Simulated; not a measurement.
System: NbP.

```
Nb P
1.0
     5.23180    2.61590    2.61590
     2.61590    5.23180    2.61590
     2.61590    2.61590    5.23180
Nb P
2 2
Cartesian
  0.0000 0.0000 0.0000
  5.2318 5.2318 5.2318
  2.6159 2.6159 2.6159
  7.8477 7.8477 7.8477
```

Space group Fm-3m; built by placing these elements on a known structure type; computed pressure about −11 GPa in this cell; Hubbard U of 1.94 eV on Nb d only; site moments Nb: −0.5 μB (×2) in one cell of 4 atoms (parallel moments (a ferromagnetic arrangement) in this solution); spin-polarised.

Theory: DFT, PAW plane waves, PBE+U.

Predict the electron localisation function between the atoms.

Nb–P (2.62 Å): the ELF peaks at about 0.80 in the valence shell of P, 0.9 Å from its nucleus, and is about 0.35 at the midpoint.

Metal or insulator at this level of theory?

It has no gap at the Fermi level in this calculation.

How much charge does the calculation move between the atoms?

Electrons move from Nb towards P. Bader charges: Nb +1.35 and P −1.35 e.

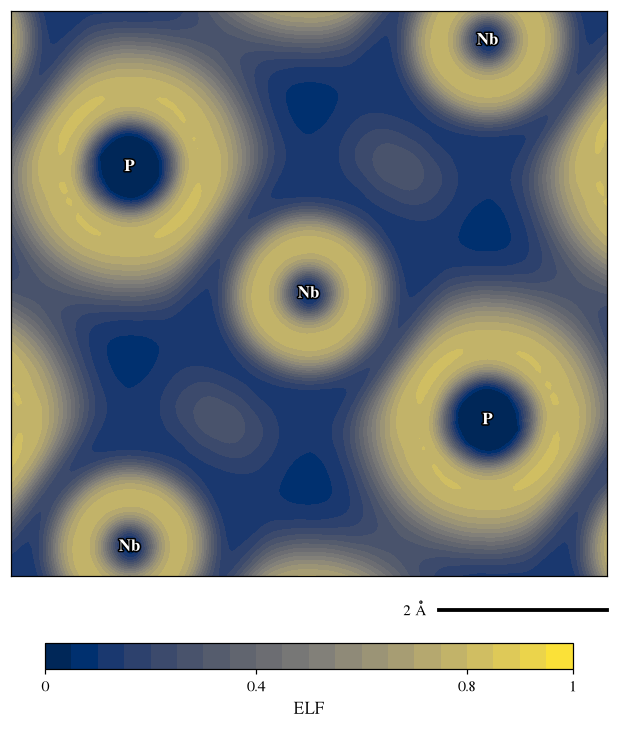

Computed electron localisation function on the (101̄) plane of the calculation cell. 

Core electrons are frozen (PAW), and the valence fields are smoothed inside the atomic spheres.

Timing: the run behind this (4 atoms in its input) took 50 s of wall time on one thread (processor not recorded). The program was a development build.
